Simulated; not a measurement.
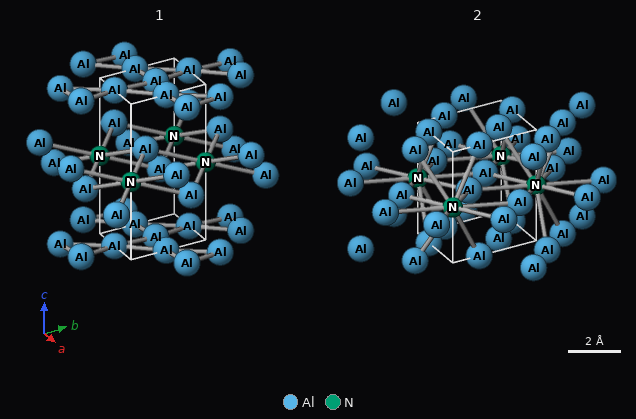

Two geometries of crystalline Al5N (a generated structure, set up in P321) (coarse preliminary run), drawn at one scale. One is the start of a relaxation, the other its converged end. A ball-and-stick model of the cell of the calculation, seen slightly off an axis.

All numbers below come from DFT PBE, scalar-relativistic, plane waves, PAW. Set-up: plane-wave cutoff 420 eV; k-point mesh 6 × 6 × 4; occupations gaussian; smearing width 0.1 eV; no spin polarisation; cell and atoms relaxed; force threshold 0.04 eV/Å; at most 70 steps.

**Which of the two is the end point?**

Structure 2 is the relaxed one. The largest moves relative to the cell, 0.73 Å, are those of Al atoms. N stays in place. Cell: a = b 4.256 → 4.765 Å (+12.0 %), c 6.292 → 4.488 Å (−28.7 %). Volume −10.6 %. Among the contacts that change: Al–N 3.731 → 2.705 Å, Al–Al 2.138 → 2.820 Å, Al–N 2.559 → 2.751 Å. Near contacts open: Al–Al (2.14 → 2.82 Å). The space group (tolerance 0.01 Å) goes from P321 (No. 150) to P-62m (No. 189). Over 12 accepted moves (14 points after the start) the energy falls by 6.521 eV per cell of the calculation. The largest force component goes from 2.1 to 0.00043 eV/Å. Pressure: 23.92 GPa at the start and 0.07 GPa at the end. The SCF was repeated twice at an unchanged geometry on a basis and grid sized afresh for the cell, which shifted the energy by 37.5 meV per cell of the calculation at most. The run took 71 s on 1 thread of Intel(R) Xeon(R) Processor @ 2.70GHz, on a shared host, peak memory 0.4 GiB.
